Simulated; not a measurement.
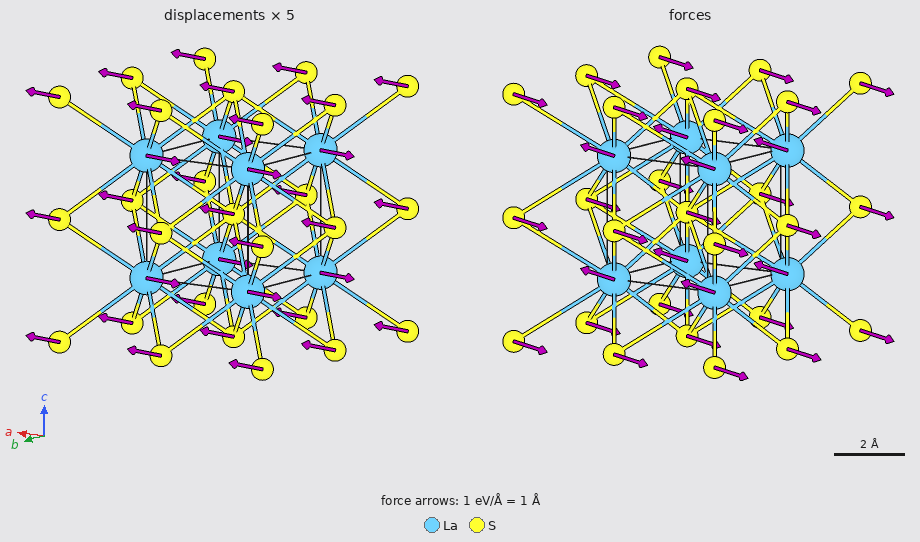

Left: solid LaS (built on the CsCl type), with purple arrows for the displacements applied to it (without the part that the change of the cell carries along). Right: the displaced structure with the computed forces. Besides, the cell is strained by +1.3 % roughly along [0 1 2], +0.2 % roughly along [0 2 −1], −1.1 % roughly along a (volume +0.4 %). A ball-and-stick model of the cell of the calculation, seen from a free direction.

Theory: DFT PBE, scalar-relativistic, plane waves, PAW. (plane-wave cutoff 420 eV; k-point mesh 10 × 10 × 10; occupations gaussian; smearing width 0.05 eV; no spin polarisation)

Describe the distortion and the response.

Answer. Atoms are displaced by 0.24 Å relative to the cell: La 0.24 Å along −a, S 0.24 Å along +a. No relaxation follows. Near-neighbour distances before and after: La–S 3.100 → 2.825 to 3.420 Å. The space group (tolerance 0.01 Å) goes from Pm-3m (No. 221) to P1 (No. 1). Energy change: +163 meV per atom. Pressure: −0.1 GPa before, 5.1 GPa after. The principal stresses (compression positive) are 6.5 GPa along [−1 3 −3], 5.3 GPa along [1 2 2], 3.5 GPa roughly along [2 0 −1]. The largest forces, 1.2 eV/Å, act on La and S; on the La atom it points roughly along +a. The forces point straight back along the displacements (cosine −0.99). Both are metals.

Of two timed runs behind this (PBE single point; inputs of 2 atoms), the shorter took 1.1 s of wall time and the longer 17 s, on 2 threads of Arm Neoverse V1. Launch command: `dft run input.yaml --threads 2 --pin off --max-ram 2662MiB --backend cpu --events-out ev --progress --plain --runs-dir out`. The hosts were shared with other jobs. The program was a development build.
